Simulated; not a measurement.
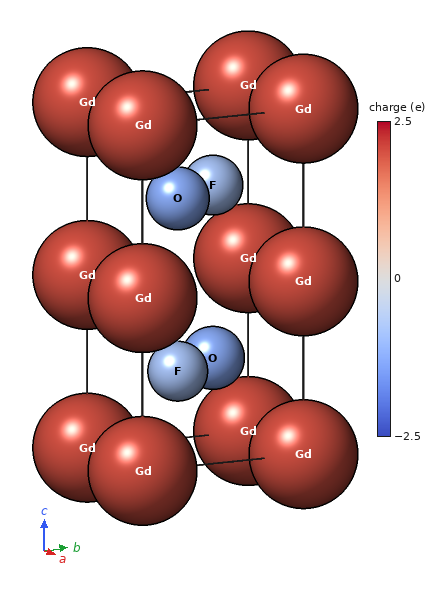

The image is a spheres-only drawing of a crystal, viewed slightly off an axis. The simulation cell is outlined; an atom on or near a face, edge or corner is repeated at each equivalent position. The atoms of this GdOF cell are coloured by their Bader charge.

Method used: DFT PBE, scalar-relativistic, plane waves, PAW. It ran with a cutoff energy of 420 eV, a 12×12×6 k-point grid, Gaussian smearing of 0.1 eV, collinear spins. The state is ferromagnetic.

> Interpret the colouring.

Most positive: Gd; most negative: O. Charges: about Gd +2.0 e; O -1.2 e; F -0.8 e.

Its origin is a structure type filled with these elements by a generator (whether the compound takes this form wasn't checked). Earlier steps of the study may have refined or changed the cell and positions. It went into a calculation with the program.

Cost: the run behind this (6 atoms in its input, 2 SCF iterations) took 1.8 min (wall time) on one thread of Arm Neoverse V2, with a peak memory of 0.63 GiB. The host was shared with other jobs. The program was a development build.
